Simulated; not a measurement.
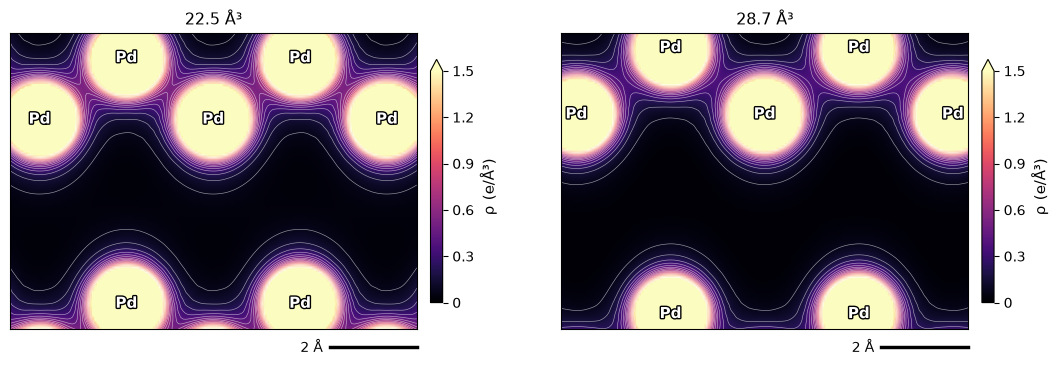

Pd. The valence pseudo-density of cells scaled evenly to different volumes (given per atom above each panel), on the (101̄) plane of each (indices in the axes of the cell below), at one length scale and on one colour scale.

A generated structure, not necessarily the stable one; spin-polarised.

All numbers below come from DFT, RPBE, plane waves (420 eV) with PAW, scalar-relativistic.

Core electrons are frozen (PAW), and the valence fields are smoothed inside the atomic spheres.

The largest cell:

```cif
data_structure
_symmetry_space_group_name_H-M 'P 1'
_symmetry_Int_Tables_number 1
_cell_length_a 4.3293
_cell_length_b 4.3293
_cell_length_c 4.3293
_cell_angle_alpha 60.000
_cell_angle_beta 60.000
_cell_angle_gamma 60.000
_cell_volume 57.38
loop_
_atom_site_label
_atom_site_type_symbol
_atom_site_fract_x
_atom_site_fract_y
_atom_site_fract_z
_atom_site_occupancy
Pd1 Pd 0.12500 0.12500 0.12500 1
Pd2 Pd 0.87500 0.87500 0.87500 1
```

| volume (Å³/atom) | Pd–Pd contact in the plane (Å) | ρ at its midpoint (e/Å³) | pressure (GPa) | largest moment (μB) | 
| --- | --- | --- | --- | --- |
| 22.54 | 2.446 | 0.534 | 10.0 | 0.46 | 
| 23.57 | 2.483 | ? | ? | ? | 
| 28.69 | 2.651 | 0.360 | −4.5 | 0.43 | 

Question: What values belong in the row with question marks?

Answer: Over the known rows ln ρ falls by 1.92 per Å of Pd–Pd distance (the line through the two), which gives 0.497 e/Å³ at 2.483 Å; the calculation gives 0.498 e/Å³. For the pressure, a straight line in volume between the neighbouring rows gives 7.6 GPa; the calculation gives 5.8, lower because pressure rises ever faster on compression. For the largest moment, a straight line in volume between the neighbouring rows gives 0.45 μB; the calculation gives 0.46.

Timing: 3 timed runs behind this (RPBE equation of state; inputs of 2 atoms) took 3.9 to 6.5 s of wall time each, on 2 threads of Intel Xeon Platinum 8488C (Sapphire Rapids). The hosts were shared, so the times are rough. The program was a development build.
